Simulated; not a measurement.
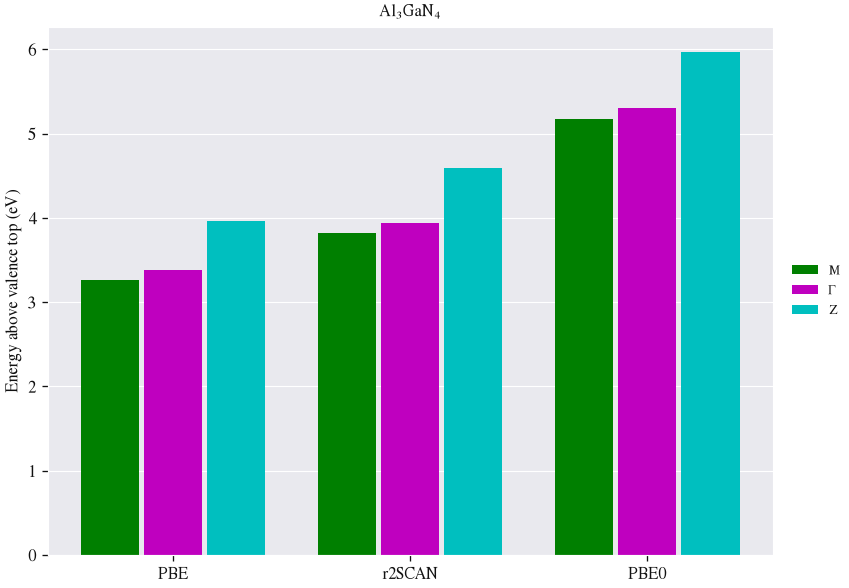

Lowest conduction level at each named k point, counted from the valence-band top at Γ, by several methods on one cell of Al₃GaN₄ (ordered alloy on zincblende lattice), space group P-4m2, 8 atoms in the cell, relaxed with r2SCAN; a = 3.115 Å, c = 8.789 Å (tetragonal axes). All runs are without spin-orbit coupling and carry no moments. The cell is at 5 GPa in PBE.

| method | program | M (eV) | Γ (eV) | Z (eV) |
| --- | --- | --- | --- | --- |
| PBE | unnamed code | 3.26 | 3.38 | 3.97 |
| r2SCAN | unnamed code | 3.82 | 3.94 | 4.59 |
| PBE0 | unnamed code | 5.18 | 5.30 | 5.97 |

What does HSE06 give? It was run as: HSE06, built-in PAW set, 6×6×2 k mesh, 420 eV cutoff, fixed occupations.

HSE06 screens off the long-range part of PBE0's exact exchange, so it lies between PBE and PBE0, here 0.73 eV under PBE0 at M. HSE06 gives 4.45 eV at M, 4.57 eV at Γ and 5.23 eV at Z, which is +1.19 eV from PBE at M.

Does HSE06 shift these levels rigidly from PBE?

The shifts are +1.19 eV at M, +1.19 eV at Γ and +1.26 eV at Z, and at points that aren't plotted +1.54 eV (X), +1.59 eV (R) and +1.26 eV (A): over the named points that both runs hold, a spread of 0.40 eV on a mean of 1.34 eV, so one shift describes them only roughly.

How do the methods rank at M?

From low to high: PBE 3.26, r2SCAN 3.82, HSE06 4.45, PBE0 5.18 eV.

Settings. PBE: built-in PAW set, 8×8×4 k mesh, 420 eV cutoff, Fermi-Dirac smearing of 0.02 eV. r2SCAN: built-in PAW set, 8×8×4 k mesh, 500 eV cutoff, fixed occupations. PBE0: built-in PAW set, 6×6×2 k mesh, 420 eV cutoff, fixed occupations.

The cell was built by a generator and needn't be a form met in nature. r2SCAN, HSE06 and PBE0: the PAW data sets were made with another functional. LDA, GGA and most meta-GGA functionals understate gaps. HSE06 and PBE0: the k mesh is thin for exact exchange.

Wall time of the runs with 8 atoms in the input: PBE band structure, 5.5 s; r2SCAN single point, 7.8 s; PBE0 single point, 55 s; HSE06 single point, 56 s. They ran on 4 threads of Arm Neoverse V1. Launch command: `dft run input.yaml --threads 4 --pin off --max-ram 6451MiB --backend cpu --events-out ev --progress --plain --runs-dir out`. This isn't a like-for-like benchmark. The hosts were shared, and the program was a development build.
